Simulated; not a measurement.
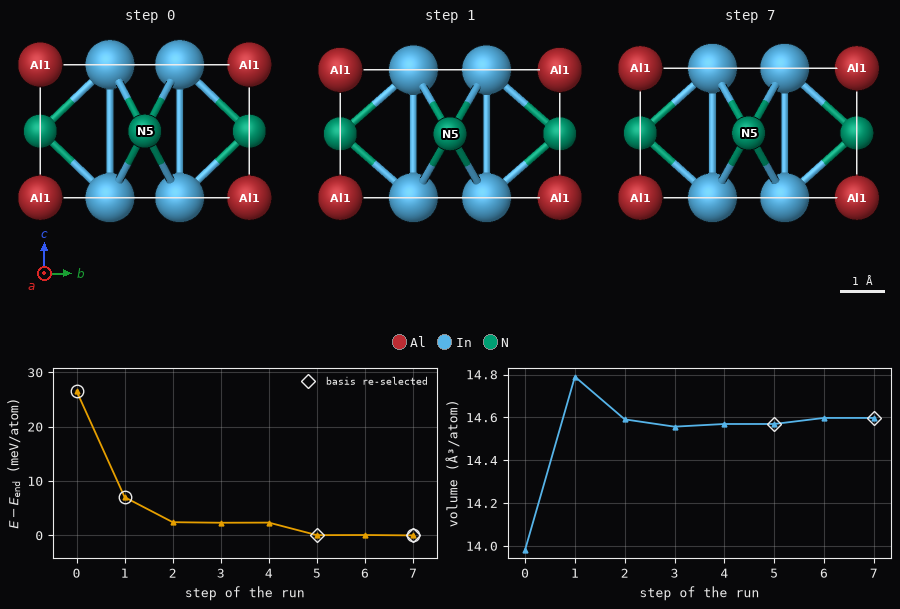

Frames of a relaxation of crystalline AlIn$_{2}$N$_{3}$ (built on the YB2Ru3-191 type type), marked on the history of the run. The picture is a ball-and-stick view of the cell of the calculation, seen along the a axis.

Level of theory: DFT, PBEsol, plane waves, PAW.

The input:
```yaml
crystal:
  lattice:
    - [5.5992051, 0.0, 0.0]
    - [-2.79960255, 4.84905385, 0.0]
    - [0.0, 0.0, 3.08988624]
  atoms:
    - { symbol: Al, position: [0.0, 0.0, 0.0] }
    - { symbol: In, position: [0.33333333, 0.66666667, 0.0] }
    - { symbol: In, position: [0.66666667, 0.33333333, 0.0] }
    - { symbol: "N", position: [0.5, 0.0, 0.5] }
    - { symbol: "N", position: [0.0, 0.5, 0.5] }
    - { symbol: "N", position: [0.5, 0.5, 0.5] }
kpoints:
  mp_grid: { grid: [6, 6, 8] }
hamiltonian:
  xc: pbesol
scf:
  occupations: { method: fermi_dirac, width: 0.03 }
relax:
  f_tol: 0.01
  cell: {}
  max_steps: 120
output:
  write_density: true
  write_potential: true
  elf: true
  volumetric_format: npy
```

Command:
```bash
dft run input.yaml --threads 2 --pin off --max-ram 2211MiB --backend cpu --events-out ev --progress --plain --runs-dir out
```

Q: What happens along the run?

A: The energy falls by 26.6 meV per atom in 5 accepted moves (7 points after the start). All forces vanish by symmetry, so only the cell relaxes. Pressure: 4.05 GPa at the start and 0.02 GPa at the end. The SCF was repeated twice at an unchanged geometry on a basis and grid sized afresh for the cell, which shifted the energy by 2.3 meV per atom at most. The atoms keep their places relative to the cell (all moves are under 0.005 Å). The drawn cell changes as follows: a = b 5.599 → 5.802 Å (+3.6 %), c 3.090 → 3.004 Å (−2.8 %); the volume changes by +4.4 %. Among the contacts that change: In2–In2 3.090 → 3.004 Å, In2–N4 2.236 → 2.250 Å. Bond angles that change, for instance: In2–N6–In2 87.4° → 83.8°, In2–N6–In3 92.6° → 96.2°. The space group stays P6/mmm (No. 191). Energy changes below include the shifts from bases selected anew. From step 0 to 1: volume +5.8 %, energy −19.5 meV per atom. From step 1 to 7: volume −1.3 %, energy −7.0 meV per atom.

Cost: the PBEsol relaxation behind this (6 atoms in its input) took 21 s (wall time) on 2 threads of Arm Neoverse V2, with a peak memory of 0.41 GiB. The host was shared, and the program was a development build.
